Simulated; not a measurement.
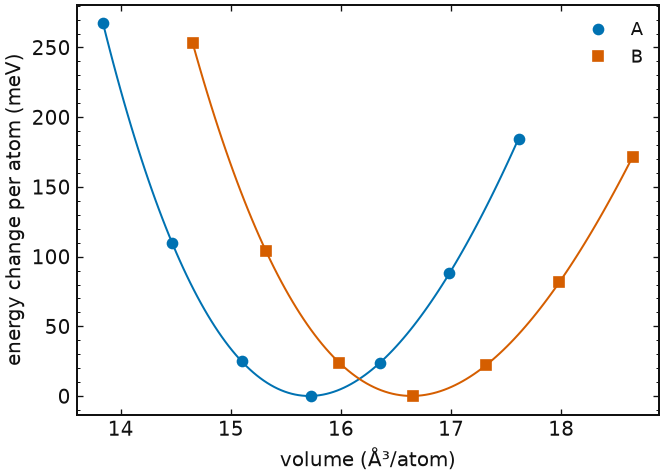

The figure compares two calculations of the energy against volume, each curve from its own zero. The first is for W, space group P6_3/mmc (No. 194).

The cell holds 4 atoms.

Calculation: plane-wave DFT, scalar-relativistic PAW made under PBE with cores redone for the functional, no dispersion; the given relaxed cell is scaled uniformly, energy at zero smearing counts from the unscaled cell, pressure at the given Fermi-Dirac smearing is positive in compression. Level: LDA, no spin polarisation.

- wave cutoff: 420 eV
- smearing width: 0.1 eV
- k mesh: 15×15×4

In the second, the level changes from LDA to revPBE, each curve being scaled from that level's own relaxed cell.

**Which of A and B is the second calculation, and what did the change do?**

B. The equilibrium volume rises from 15.71 to 16.64 Å³/atom (+5.9 %) and the bulk modulus falls from 311 to 275 GPa (−12 %). As usual, the local density approximation binds more tightly than this gradient-corrected functional.

V0 and the bulk modulus come from third-order Birch–Murnaghan fits.

Run times: 14 timed runs behind this (inputs of 4 atoms) needed 1.7 to 4.7 s of wall time each (median 2.8 s), on 2 threads of Arm Neoverse V2 or Intel Xeon 6975P-C (Granite Rapids). The hosts were shared with other jobs. The program was a development build.
